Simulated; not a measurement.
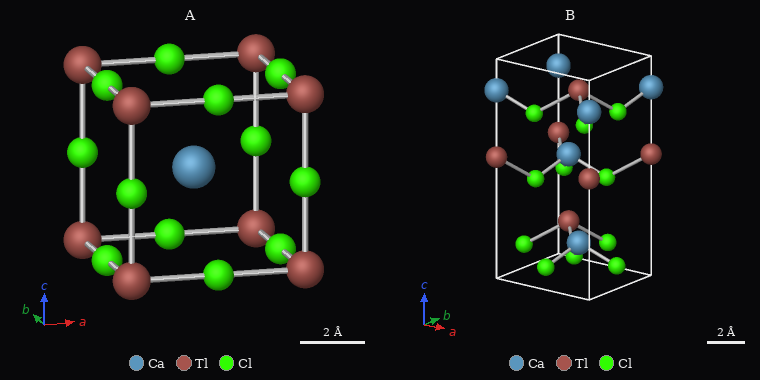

Two structures of CaTlCl₃, each relaxed to rest (conventional cells in solid outline, small ones repeated, not to one scale). Method: DFT PBE, scalar-relativistic, plane waves, PAW, without spin polarisation.

Question: State the structure in each panel.

Answer: A: cubic perovskite, Pm-3m. B: 15 atoms a cell on a rhombohedral (trigonal R) lattice, R3m.

Question: A or B: which is lower in energy?

Answer: B is lower, by 633 meV/atom at this level of theory (energies at zero smearing). Volumes: A 36.1, B 52.8 Å³/atom.

One or both may be structure types tried for this composition rather than known phases.

Of two timed runs behind this (PBE cell relaxation), the shorter needed 44 s of wall time and the longer 1.8 min, on one thread of Arm Neoverse V1 or Arm Neoverse V2. Shared hosts; development build.
